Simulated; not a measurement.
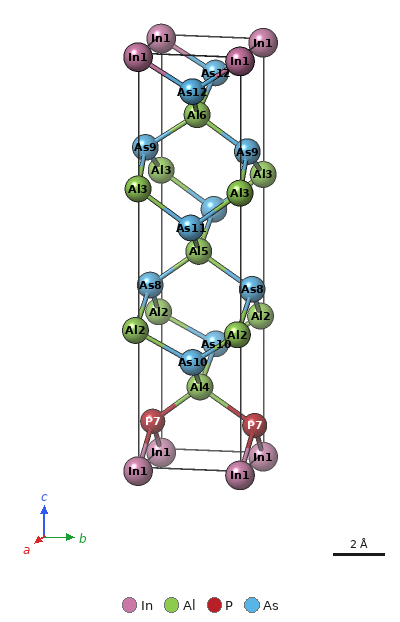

The structure (ball-and-stick view of the cell of the calculation, seen slightly off an axis; atoms are numbered from 1 in the order of the input).

## Two runs on InAl₅PAs₅

System: InAl₅PAs₅ (interface cell, 12 atoms in the cell).
Method of the first run: DFT, PBEsol, plane waves, PAW, no spin polarisation.

Text and figures count atoms from 1; the logs count them from 0 in places.

**Input, the first run**
```yaml
crystal:
  lattice:
    - [2.939005, 2.939005, 0.000000]
    - [-2.939005, 2.939005, 0.000000]
    - [0.000000, 0.000000, 16.741917]
  atoms:
    - { symbol: In, position: [0.029042, 0.999899, 0.991749] }
    - { symbol: Al, position: [0.030852, 0.974589, 0.331446] }
    - { symbol: Al, position: [0.004249, 0.994212, 0.672388] }
    - { symbol: Al, position: [0.505377, 0.488312, 0.176615] }
    - { symbol: Al, position: [0.508676, 0.476573, 0.504046] }
    - { symbol: Al, position: [0.469253, 0.451367, 0.832258] }
    - { symbol: P, position: [0.482239, 0.019540, 0.087911] }
    - { symbol: As, position: [0.536474, 0.006740, 0.419295] }
    - { symbol: As, position: [0.486973, 0.948591, 0.748817] }
    - { symbol: As, position: [0.984150, 0.525620, 0.257712] }
    - { symbol: As, position: [0.977854, 0.505347, 0.582138] }
    - { symbol: As, position: [0.983109, 0.522412, 0.911827] }
kpoints:
  mp_grid: { grid: [4, 4, 1] }
hamiltonian:
  xc: pbesol
total_charge: 1
scf:
  occupations: { method: fermi_dirac, width: 0.01 }
  max_iter: 50
output:
  forces: true
  eigenvalues: true
  stress: true
  write_density: true
  write_potential: true
  elf: true
  volumetric_format: npy
```

Command:
```bash
dft run in.yaml --threads 8 --pin off --max-ram 13300MiB --runs-dir r --events-out ev --progress --plain
```

Hardware: 8 threads of Intel Xeon @ 2.50GHz, 14 GiB of memory available, shared host.

**Output, shortened to warnings, some set-up lines, iterations and results (the first run)**
```
Basis set: ecut = 420 eV, 5599 PW (Γ), exchange–correlation on 60×60×240 points (8 copies of the dense FFT grid, shifted against one another)
Symmetry: 1 space group operations
k-points: 10 of 16 (time reversal used)
Initial density: superposition of atomic densities (neutral atoms scaled as one to the charged cell's electrons: chi_scale 0, normalization atom), corrected by the library's trained network
[...]
SCF iter   1: F=—  HF=-32963.513463 eV  |F-HF|=—  |Δ(HF+E_count)|=         —  Δρ=2.27e-2  dr2=8.96e0  ethr=1.77e-3  ⟨swp⟩=7.5  Hψ=2827  notcnv=0  defer=4
SCF iter   2: F=—  HF=-32962.531495 eV  |F-HF|=—  |Δ(HF+E_count)|=   9.82e-1  Δρ=9.36e-3  dr2=1.34e0  ethr=1.77e-3  ⟨swp⟩=3.5  Hψ=1131  notcnv=0  defer=56
SCF iter   3: F=—  HF=-32962.368860 eV  |F-HF|=—  |Δ(HF+E_count)|=   1.63e-1  Δρ=5.18e-3  dr2=9.24e-2  ethr=1.25e-3  ⟨swp⟩=2.3  Hψ=737  notcnv=0  defer=56
SCF iter   4: F=—  HF=-32962.335286 eV  |F-HF|=—  |Δ(HF+E_count)|=   3.36e-2  Δρ=2.12e-3  dr2=2.22e-2  ethr=8.64e-5  ⟨swp⟩=3.0  Hψ=939  notcnv=0  defer=56
SCF iter   5: F=—  HF=-32962.328578 eV  |F-HF|=—  |Δ(HF+E_count)|=   6.71e-3  Δρ=4.60e-4  dr2=1.06e-3  ethr=2.08e-5  ⟨swp⟩=3.9  Hψ=1235  notcnv=0  defer=56
SCF iter   6: F=—  HF=-32962.328281 eV  |F-HF|=—  |Δ(HF+E_count)|=   2.97e-4  Δρ=9.85e-5  dr2=4.76e-5  ethr=9.92e-7  ⟨swp⟩=2.0  Hψ=1207  notcnv=0  defer=56
SCF iter   7: F=—  HF=-32962.328349 eV  |F-HF|=—  |Δ(HF+E_count)|=   6.82e-5  Δρ=2.48e-5  dr2=5.17e-6  ethr=4.45e-8  ⟨swp⟩=2.0  Hψ=1171  notcnv=0  defer=56
SCF iter   8: F=—  HF=-32962.328348 eV  |F-HF|=—  |Δ(HF+E_count)|=   7.52e-7  Δρ=1.00e-5  dr2=5.09e-7  ethr=4.83e-9  ⟨swp⟩=2.0  Hψ=1138  notcnv=0  defer=56
SCF iter   9: F=-32962.328348 eV  HF=-32962.328348 eV  |F-HF|=3.27e-9  |Δ(HF+E_count)|=   4.97e-8  Δρ=3.33e-6  dr2=6.46e-8  ethr=9.35e-11  ⟨swp⟩=18.9  Hψ=5610  notcnv=0
SCF 1 converged in 9 iterations: F = -32962.328348 eV  dr2 = 6.46e-8
SCF converged after 9 iterations
Free energy (F): -32962.328348 eV
Harris-Foulkes:  -32962.328348 eV  (|F-HF|=3.27e-9)
Internal energy: -32962.325391 eV  (E = F + TS)
E sigma→0 (E₀):  -32962.326870 eV
Entropy (-TS):   -0.002957 eV (-0.246 meV/atom)
Fermi energy:    5.654691 eV
--- Per-component energies (eV) ---
  E_band       = -1458.675576
  E_kinetic    = 928.313755
  E_local      = -12951.971332  (includes V_loc(G=0)·N_el)
  E_nonlocal   = -2887.918287
  E_hartree    = 6657.855412
  E_xc         = -851.141429
  E_vxc        = -685.116538  (∫ρ·V_xc dr)
  E_paw        = -15878.974638  (= ΣΔE_a)
  E_vpaw       = 822.304760  (= ΣTr[D̂ρ^β])
  E_aug_tail   = 0.000054  (compensation charges beyond the density's cutoff)
  E_ewald      = -7983.698764
  E_core_change = 5.209837  (= ΣΔE_core)
  E_smearing   = -0.002957  (= −TS)
  E_closure    = 0.000000  (closes the sum)
  E_deformation_potential = 12.418018  (in the stress; not in F)
  Σ components = -32962.328348   (vs F -32962.328348, Δ=0.00e0)
--- Forces (eV/Å), atoms counted from 1 ---
  atom   1  In    -1.31991159     0.42499626     1.87908752
  atom   2  Al    -1.41490974     1.70884902     1.73631882
  atom   3  Al    -0.63599709    -0.36624591    -0.88650693
  atom   4  Al    -0.85088103    -0.16192756    -1.28671822
  atom   5  Al    -1.24017327    -0.22871503    -0.38693364
  atom   6  Al     0.22585850     0.36998048    -0.26655537
  atom   7  P      0.97947906     0.32928782     0.92328739
  atom   8  As     0.29228477    -0.81680326    -0.47347084
  atom   9  As     0.16050397     0.66654439     0.44222641
  atom  10  As     2.01068986    -1.14299121    -1.08224815
  atom  11  As     1.14766649     0.66977230     0.82238905
  atom  12  As     0.64540434    -1.45274800    -1.42089168
  max |Σ_I F_I| component: 1.56e-5 eV/Å
--- Stress (GPa, compression-positive) ---
       -1.060764      -0.658901      -0.572987
       -0.658901      -0.702753       3.175657
       -0.572979       3.175658       0.760549
  P = ⅓ Tr σ = -0.3343 GPa (-3.343 kbar)
```

The input of the second run differs as follows (lines with − go, lines with + come):
```diff
-total_charge: 1
+  dispersion: d3bj
+  convergence: { dr2_threshold: 1e-05 }
```

What does this change do to the results?

The total energies belong to different systems, so their difference says nothing on which is more stable or more accurate. The largest force goes from 2.817 to 2.901 eV/Å. A charged cell is computed with a uniform neutralising background, so its energy and pressure depend on the cell and aren't those of a real crystal. The SCF takes 6 iterations against 9.

**Output, shortened to warnings, some set-up lines, iterations and results (the second run)**
```
Basis set: ecut = 420 eV, 5599 PW (Γ), exchange–correlation on 60×60×240 points (8 copies of the dense FFT grid, shifted against one another)
Symmetry: 1 space group operations
k-points: 10 of 16 (time reversal used)
Initial density: superposition of atomic densities (neutral atoms: chi_scale 0, normalization atom), corrected by the library's trained network
[...]
SCF iter   1: F=—  HF=-32959.809780 eV  |F-HF|=—  |Δ(HF+E_count)|=         —  Δρ=3.03e-3  dr2=4.44e-2  ethr=1.77e-3  ⟨swp⟩=7.9  Hψ=2856  notcnv=0  defer=1
SCF iter   2: F=—  HF=-32959.793598 eV  |F-HF|=—  |Δ(HF+E_count)|=   1.62e-2  Δρ=1.55e-3  dr2=1.15e-2  ethr=4.11e-5  ⟨swp⟩=3.4  Hψ=1156  notcnv=0  defer=56
SCF iter   3: F=—  HF=-32959.791602 eV  |F-HF|=—  |Δ(HF+E_count)|=   2.00e-3  Δρ=4.69e-4  dr2=1.95e-3  ethr=1.07e-5  ⟨swp⟩=3.0  Hψ=888  notcnv=0  defer=56
SCF iter   4: F=—  HF=-32959.791652 eV  |F-HF|=—  |Δ(HF+E_count)|=   5.02e-5  Δρ=1.67e-4  dr2=2.80e-4  ethr=1.81e-6  ⟨swp⟩=2.4  Hψ=811  notcnv=0  defer=56
SCF iter   5: F=—  HF=-32959.791688 eV  |F-HF|=—  |Δ(HF+E_count)|=   3.54e-5  Δρ=7.32e-5  dr2=2.55e-5  ethr=2.59e-7  ⟨swp⟩=3.2  Hψ=1161  notcnv=0  defer=56
SCF iter   6: F=-32959.791705 eV  HF=-32959.791706 eV  |F-HF|=1.05e-6  |Δ(HF+E_count)|=   1.82e-5  Δρ=1.95e-5  dr2=2.49e-6  ethr=9.26e-9  ⟨swp⟩=18.4  Hψ=6300  notcnv=0
SCF 1 converged in 6 iterations: F = -32959.791705 eV  dr2 = 2.49e-6
SCF converged after 6 iterations
Free energy (F): -32959.791705 eV
Harris-Foulkes:  -32959.791706 eV  (|F-HF|=1.05e-6)
Internal energy: -32959.791705 eV  (E = F + TS)
E sigma→0 (E₀):  -32959.791705 eV
Fermi energy:    6.686080 eV
--- Per-component energies (eV) ---
  E_band       = -1445.857543
  E_kinetic    = 941.177339
  E_local      = -12959.102089  (includes V_loc(G=0)·N_el)
  E_nonlocal   = -2886.758655
  E_hartree    = 6667.263475
  E_xc         = -861.201132
  E_vxc        = -698.176881  (∫ρ·V_xc dr)
  E_paw        = -15879.354485  (= ΣΔE_a)
  E_vpaw       = 822.396107  (= ΣTr[D̂ρ^β])
  E_aug_tail   = 0.000054  (compensation charges beyond the density's cutoff)
  E_ewald      = -7983.698764
  E_disp       = -3.327286  (pairwise vdW)
  E_core_change = 5.209837  (= ΣΔE_core)
  E_smearing   = -0.000000  (= −TS)
  E_closure    = -0.000000  (closes the sum)
  Σ components = -32959.791705   (vs F -32959.791705, Δ=0.00e0)
--- Forces (eV/Å), atoms counted from 1 ---
  atom   1  In    -1.54208008     0.38669537     2.18832923
  atom   2  Al    -1.51916066     1.69273420     1.80148023
  atom   3  Al    -0.65066291    -0.37693612    -1.16444549
  atom   4  Al    -1.05491174    -0.15763368    -1.38997803
  atom   5  Al    -1.28133193    -0.15006528    -0.61969837
  atom   6  Al     0.15014345     0.39428706    -0.23298336
  atom   7  P      1.26678795     0.42600707     0.82567379
  atom   8  As     0.40922222    -0.93271273    -0.36726712
  atom   9  As     0.17521256     0.66249289     0.55562706
  atom  10  As     2.12830100    -1.14532039    -1.08712189
  atom  11  As     1.13875839     0.66283739     1.09674312
  atom  12  As     0.77970471    -1.46241473    -1.60615182
  max |Σ_I F_I| component: 2.07e-4 eV/Å
--- Stress (GPa, compression-positive) ---
       -3.940052      -0.662671      -0.482034
       -0.662671      -3.294187       2.781538
       -0.482027       2.781539      -2.298540
  P = ⅓ Tr σ = -3.1776 GPa (-31.776 kbar)
```

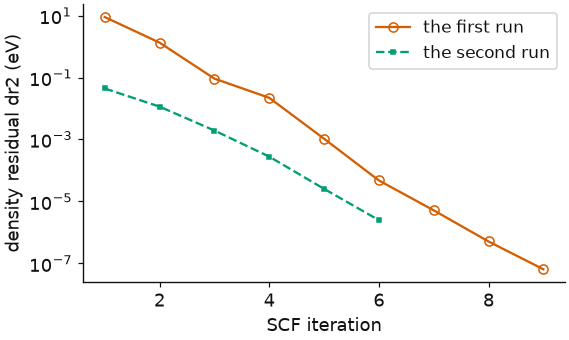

Convergence of the two runs: density residual dr2 against the SCF iteration. The first run takes 9 iterations in all, and the second run takes 6.

**The two runs side by side**

```csv
quantity,the first run,the second run
outcome,converged,converged
free energy per atom (eV),−2746.8607,−2746.6493
largest force (eV/Å),2.817,2.901
SCF iterations,9,6
irreducible k-points,10,10
plane waves at Γ,5599,5599
wall time (shared host),3.5 s,3.2 s
```

For the second run: Warnings: the SCF threshold is loose for the printed forces; the SCF threshold is looser than advised for the printed stress.
